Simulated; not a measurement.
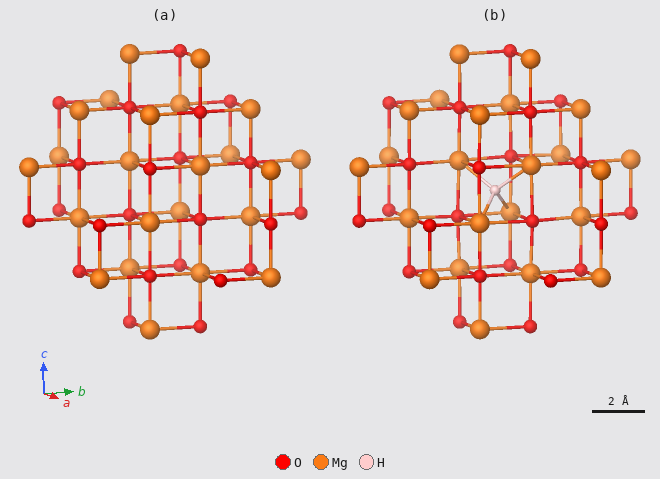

Left: perfect MgO. Right: the same region with one point defect, after relaxing the atoms in a supercell of 64 sites. Style: ball-and-stick. Shown: the atoms within 6.0 Å of one point, in a slice 4.2 Å thick across the line of sight, slightly off an axis.

These are results of an electronic-structure code, DFT, PBEsol, PAW, plane waves, not measurements. (plane-wave cutoff 420 eV; k-point mesh 1 × 1 × 1; mesh shifted by (0.25, 0.25, 0.25); collinear spin) Fermi-Dirac smearing of 0.01 eV. The axes drawn are those of the host's conventional cell.

**What kind of defect was made?**

An extra hydrogen atom is put between the host's atoms (an interstitial).

The charge state of the cell is 0.

**What does the relaxation do around it?**

The H atom starts at a place that has, in the undisturbed host, about 4 O at 1.82 to 1.83 Å, 4 Mg at 1.82 to 1.83 Å around it and ends with 4 Mg at 1.87 Å, 4 O at 1.93 Å. Of the host's atoms, an oxygen atom moves furthest from its site, by 0.11 Å. The cell's net moment is 1.00 μB.

Limits of the set-up: the periodic images lie only 8.4 Å apart, so the values are limited by the cell's size.

Timing: a run of the PBEsol relaxation behind this (65 atoms in its input) needed 4.1 s of wall time on one NVIDIA GB200 GPU, with 8 threads of Arm Neoverse V2. Launch command: `dft run in.yaml --threads 8 --pin off --max-ram 118750MiB --runs-dir r --events-out ev --progress --plain --backend cuda --devices 0, --max-vram 170GiB`. The machine was shared, and the program was a development build.
